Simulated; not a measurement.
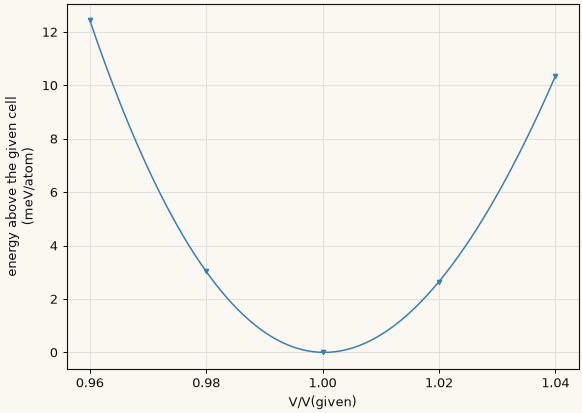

The picture above shows the energy above the given cell against V/V(given) for LaPd₃, space group Pm-3m (No. 221) (cell built by us, not taken from a database).

Starting cell:
```
La Pd
1.0
     4.17556    0.00000    0.00000
     0.00000    4.17556    0.00000
     0.00000    0.00000    4.17556
La Pd
1 3
Direct
  0.00000 0.00000 0.00000
  0.00000 0.50000 0.50000
  0.50000 0.50000 0.00000
  0.50000 0.00000 0.50000
```

Computed with an electronic-structure code: plane-wave density functional theory, PAW datasets, Gaussian smearing 0.05 eV: equation of state, the given zero-pressure cell scaled in volume with shape and atoms relaxed (as far as symmetry leaves them free). Level: BLYP with D3(BJ), no spin polarisation. The state reached is without moments.

- exact exchange fraction: 0
- fraction rule: fixed
- exchange screening: 0 1/Å
- wave cutoff: 420 eV
- k mesh: 6×6×6

V(given) is 18.20 Å³/atom.

From this curve and the settings, what does the calculation give for the pressure at the same points?

The pressure falls from 5.61 GPa at V/V(given) 0.96 to −4.42 GPa at 1.04, and changes sign near 1.00.

```json
{"V/V(given)": "0.96", "pressure (GPa)": "5.61"}
{"V/V(given)": "0.98", "pressure (GPa)": "2.65"}
{"V/V(given)": "1.00", "pressure (GPa)": "0.01"}
{"V/V(given)": "1.02", "pressure (GPa)": "-2.34"}
{"V/V(given)": "1.04", "pressure (GPa)": "-4.42"}
```

Keep in mind: no spin-orbit coupling, which matters for these elements.

Timing: 5 of the runs behind this (inputs of 4 atoms) took 1.1 to 1.2 s of wall time each (median 1.1 s), on 4 threads of Arm Neoverse V1. Launch command: `dft run input.yaml --threads 4 --pin off --max-ram 6144MiB --backend cpu --events-out ev --progress --plain --runs-dir out`. The hosts were shared, and the program was a development build.
